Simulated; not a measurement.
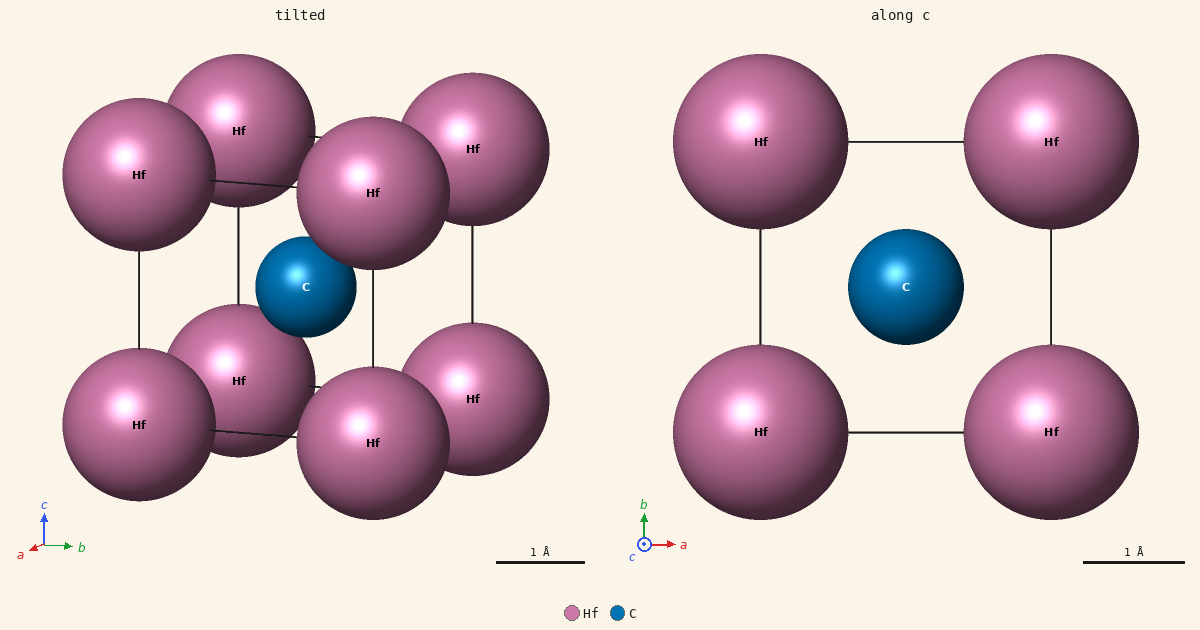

View slightly off an axis and along the c axis, drawn as a spheres-only model. Lines trace the edges of the conventional unit cell.

HfC, caesium chloride (CsCl, B2) type, space group Pm-3m (No. 221), a = 2.901 Å, b = 2.901 Å, c = 2.901 Å, α = 90.00°, β = 90.00°, γ = 90.00°. The initial geometry was a structure type filled with these elements by a generator (whether the compound takes this form wasn't checked). Earlier steps of the study may have refined or changed the cell and positions. It was run through an electronic-structure code as a DFT input.

This one geometry was computed with an electronic-structure code (DFT, plane waves, PAW) at five levels of theory: PBEsol, PBE with spin-orbit coupling, LDA, PBE and r2SCAN.

Question: Which level gives the highest pressure at this volume, and what does that say about its equilibrium volume?

Answer: Highest: PBE with spin-orbit coupling (-0.3 GPa) and PBE (0.0 GPa), which points to the largest equilibrium volume. Lowest, with the smallest volume: LDA (-12.3 GPa). Levels within 0.5 GPa of each other can't be told apart.

Question: How does the band gap change with the level of theory?

Answer: All levels give a metal.

Question: Collect the results in a table.

Answer:
| level | cutoff (eV) | k-mesh of the run's cell | gap (eV) | pressure (GPa) |
| --- | --- | --- | --- | --- |
| PBEsol | 420 | 12×12×12 | metal | -6.9 |
| PBE with spin-orbit coupling | 420 | 12×12×12 | metal | -0.3 |
| LDA | 420 | 12×12×12 | metal | -12.3 |
| PBE | 420 | 12×12×12 | metal | 0.0 |
| r2SCAN | 500 | 12×12×12 | metal | -2.9 |

Gaps are taken on the k-mesh, the band path or extra points of each run.

Wall times with 2 atoms in the input: LDA single point, 1.7 s; PBE single point, 1.7 s; PBEsol single point, 1.8 s; r2SCAN single point, 4.8 s; PBE single point with spin-orbit coupling, 12 s. They ran on 2 threads of Arm Neoverse V1. Launch command: `dft run input.yaml --threads 2 --pin off --max-ram 2662MiB --backend cpu --events-out ev --progress --plain --runs-dir out`. Each time covers all that its run computed. The hosts were shared with other jobs. The program was a development build.
